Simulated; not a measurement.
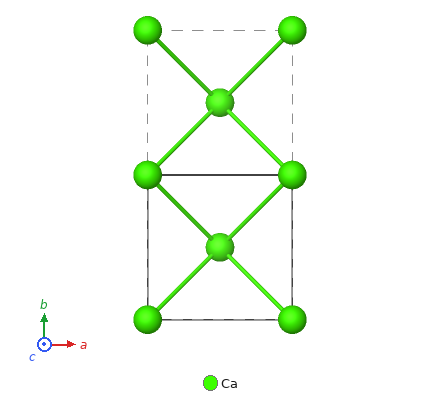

Ca (Im-3m, No. 229): a calculation's starting geometry; the starting structure was generated, so it need not be a known form of this composition.

```yaml
crystal:
  lattice:
    - [4.46348, 0.00000, 0.00000]
    - [0.00000, 4.46348, 0.00000]
    - [0.00000, 0.00000, 4.46348]
  atoms:
    - { symbol: Ca, position: [0.00000, 0.00000, 0.00000] }
    - { symbol: Ca, position: [0.50000, 0.50000, 0.50000] }
```

Question: What will a HAADF-like image along [001] show? Simulation: incoherent imaging, intensity Z^1.7 per atom, probe width 1.30 Å, thin sample. The probe carries 25 % of its weight in a tail 2.5 times as wide. Shot noise and the speckle of an amorphous layer were added.

Answer: The columns repeat on a square net with a repeat of 3.16 Å (plane group p4mm). All columns are alike (Ca). The shortest distance between visible columns is 3.16 Å in projection. Along the beam the structure repeats every 4.46 Å (by the cell; the image doesn't show it).

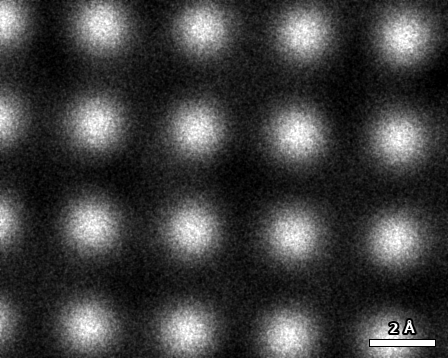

The simulated image.

The calculation behind this took 1.5 s of wall time on 2 threads (processor not recorded). The program was a development build.
